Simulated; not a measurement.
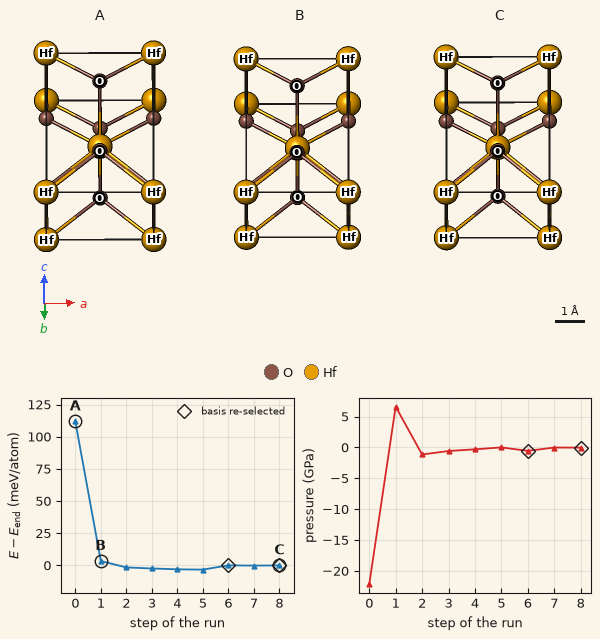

Frames of a relaxation of a crystal of HfO$_{2}$ (a generated structure, set up in P4_2/nmc), marked on the history of the run. A ball-and-stick model of the cell of the calculation, seen from a free direction.

The start is a swapped structure.

All numbers below come from DFT, PAW plane waves, PBE.

Input file:
```yaml
crystal:
  lattice:
    - [3.754008, 0.0, 0.0]
    - [0.0, 3.754008, 0.0]
    - [0.0, 0.0, 5.416913]
  atoms:
    - { symbol: O, position: [0.0, 0.5, 0.201] }
    - { symbol: O, position: [0.0, 0.5, 0.701] }
    - { symbol: O, position: [0.5, 0.0, 0.299] }
    - { symbol: O, position: [0.5, 0.0, 0.799] }
    - { symbol: Hf, position: [0.0, 0.0, 0.0] }
    - { symbol: Hf, position: [0.5, 0.5, 0.5] }
  symmetry: { tolerance: 0.0003 }
kpoints:
  mp_grid: { grid: [7, 7, 5], shift: [0, 0, 0] }
magnetization:
  spin_polarized: false
scf:
  occupations: { method: fermi_dirac }
  lower_state_search: "off"
hamiltonian:
  pseudopotentials: { kind: paw }
  xc: pbe
basis:
  ecutwfc: 420
  fft_grid_basis: typed
relax:
  max_steps: 60
  cell: { p_target: 0.0 }
  f_tol: 0.03
output:
  forces: true
  stress: true
  eigenvalues: true
  bader: true
  populations: true
  elf: true
  write_potential: true
  volumetric_format: npy
  dos:
    e_range: [-12, 8]
    de: 0.05
    projected: { site_lists: { Hf: [Hf], O: [O] } }
  write_density: true
checkpoint:
  read: saved_state
```

Command:
```bash
dft run input.yaml --threads 2 --pin off --max-ram 2560MiB --backend cpu --events-out ev --progress --plain --runs-dir out
```

**What happens along the run?**

The largest moves relative to the cell, 0.041 Å, are those of O1, O2, O3 and O4. O2 goes along −c. Hf stays in place. The volume changes by −10.4 %, with a = b 3.754 → 3.605 Å (−4.0 %), c 5.417 → 5.265 Å (−2.8 %). Some distances before and after: O1–Hf5 2.170 → 2.069 Å, O1–Hf6 2.479 → 2.420 Å. Bond angles that change, for instance: Hf6–O1–Hf6 98.4° → 96.3°. The space group stays P4_2/nmc (No. 137). The energy falls by 112 meV per atom in 6 accepted moves (8 points after the start). Largest force component: 0.59 eV/Å at the start, under 0.0001 eV/Å at the end. Pressure: −22.18 GPa at the start and −0.03 GPa at the end. At 2 points the geometry stayed and the basis and grid were re-selected for the new cell (energy shift of 3.3 meV per atom at most each time). Energy changes below include the shifts from bases selected anew. From step 0 to 1: volume −13.3 %, energy −108 meV per atom. From step 1 to 8: O atoms move most (0.05 Å), volume +3.4 %, energy −3.4 meV per atom.

```csv
step,"E − E(0), meV/atom","largest force component, eV/Å","pressure, GPa","volume, Å³/atom",note
0,0.00,0.5857,-22.18,12.723,
1,-108.44,0.0466,6.61,11.026,
2,-113.43,0.1190,-1.14,11.396,
3,-114.24,0.1219,-0.57,11.389,
4,-114.90,0.0705,-0.30,11.407,
5,-115.14,0.0026,0.01,11.433,
6,-111.81,0.0035,-0.55,11.433,"same geometry, new basis"
7,-112.01,0.0001,-0.01,11.401,
8,-111.86,0.0000,-0.03,11.401,"same geometry, new basis"
```

Cost: the run behind this (6 atoms in its input) needed 43 s of wall time on 2 threads (processor not recorded). The program was a development build.
